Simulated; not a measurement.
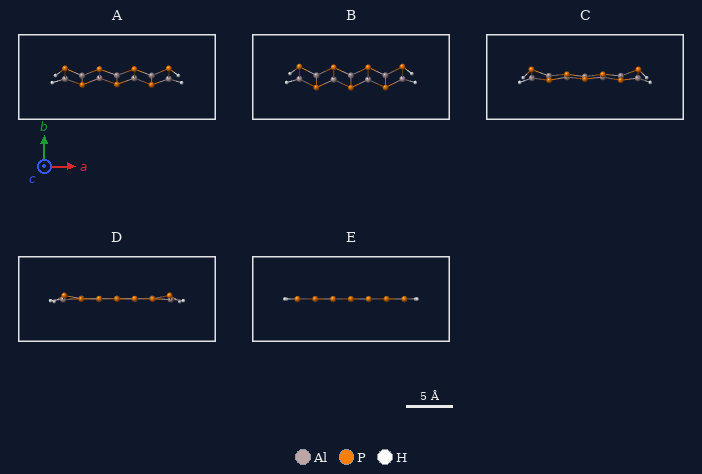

5 geometries from one relaxation of a wire of composition Al7P7H4, in shuffled order. A ball-and-stick model of the cell of the calculation, with the vacuum cut short, seen along the c axis.

Case: armchair ribbon, 7 formula units a period, edges capped with H.

Method: DFT PBE, scalar-relativistic, plane waves, PAW. (plane-wave cutoff 420 eV; k-point mesh 1 × 1 × 5; occupations gaussian; smearing width 0.05 eV; no spin polarisation; cell relaxed at fixed a, b, alpha, beta, gamma; force threshold 0.02 eV/Å; at most 45 steps)

### Put them in the order of the run, from the start to the converged end.

E, D, C, A, B. They are steps 0, 9, 14, 18, 25, at +1.137 eV per cell of the calculation, +0.862 eV per cell of the calculation, +0.566 eV per cell of the calculation, +0.143 eV per cell of the calculation relative to the last. Over 22 accepted moves (25 points after the start) the energy falls by 1.137 eV per cell of the calculation. Largest force component: 0.39 eV/Å at the start, 0.017 eV/Å at the end. The line search rejected the trial steps at points 12, 20 of the run, counted from 0. The SCF was repeated once at an unchanged geometry on a basis and grid sized afresh for the cell, which shifted the energy by 6.9 meV per cell of the calculation at most. The largest moves relative to the centre of the atoms, 1.19 Å, are those of P atoms. By element the largest moves are P 1.19 Å, H 0.64 Å, Al 0.31 Å. Along the periodic axis the drawn cell goes c 6.823 → 5.673 Å (−16.9 %). Among the contacts that change: Al–P 2.274 → 2.316 Å, H–P 1.420 → 1.435 Å, Al–H 1.600 → 1.591 Å. Among the angles between lasting bonds that change: Al–P–H 120.0° → 92.0°, Al–P–Al 120.0° → 94.9°, Al–P–Al 120.0° → 96.3°.

The PBE cell relaxation behind this (18 atoms in its input) took 3.1 min (wall time) on 4 threads of Arm Neoverse V2, with a peak memory of 1.5 GiB. Command: `dft run input.yaml --threads 4 --pin off --max-ram 11264MiB --backend cpu --events-out ev --progress --plain --runs-dir out`. The host was shared, and the program was a development build.
